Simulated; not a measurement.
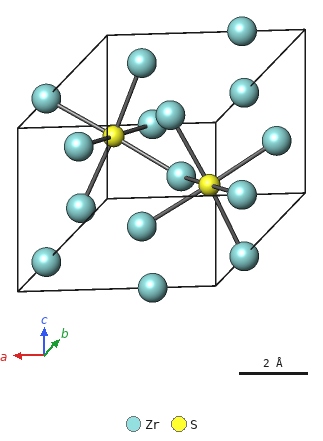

Normal modes of solid Zr₃S (a generated structure), space group P6₃22 (No. 182), at the zone centre. The picture is a ball-and-stick view of the cell of the calculation, seen from a free direction.

The calculation used DFT PBEsol, scalar-relativistic, plane waves, PAW. Set-up: plane-wave cutoff 420 eV; k-point mesh 6 × 6 × 6; occupations fermi dirac; smearing width 0.15 eV; no spin polarisation.

The frequencies depend somewhat on the k-mesh and the smearing.

> List the optical modes.

The calculation's cell holds 8 atoms, so there are 21 optical modes, in 14 levels. The optical modes span 4E₂ + 3E₁ + 2A₂ + 2B₁ + 2B₂ + A₁. No level is unstable.

| level | symmetry | frequency (cm⁻¹) | activity |
| --- | --- | --- | --- |
| 1 | E₂ | 63 | Raman-active |
| 2 | E₁ | 101 | infrared- and Raman-active |
| 3 | A₂ | 112 | infrared-active |
| 4 | E₂ | 119 | Raman-active |
| 5 | B₁ | 132 | silent |
| 6 | B₂ | 141 | silent |
| 7 | E₁ | 161 | infrared- and Raman-active |
| 8 | A₁ | 170 | Raman-active |
| 9 | E₂ | 184 | Raman-active |
| 10 | B₂ | 235 | silent |
| 11 | E₂ | 414 | Raman-active |
| 12 | B₁ | 418 | silent |
| 13 | E₁ | 426 | infrared- and Raman-active |
| 14 | A₂ | 442 | infrared-active |

In this calculation the crystal has no gap, so free carriers would screen its infrared response.

The modes drawn as arrows (one member of each degenerate set), 6 of the levels:

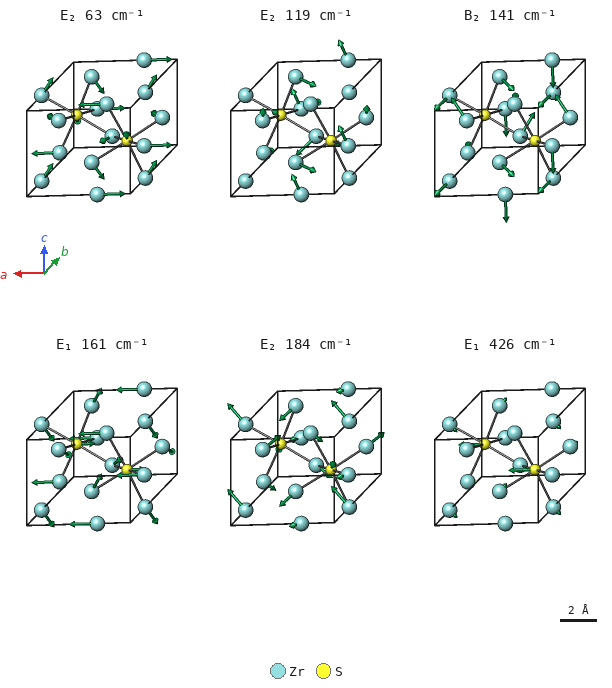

Run time: the PBEsol phonon run behind this took 4.2 min on 4 threads of Arm Neoverse V1, with a peak memory of 3.6 GiB. Launch command: `dft run input.yaml --threads 4 --pin off --max-ram 12288MiB --backend cpu --events-out ev --progress --plain --runs-dir out`. The host was shared, so the time is rough. The program was a development build.
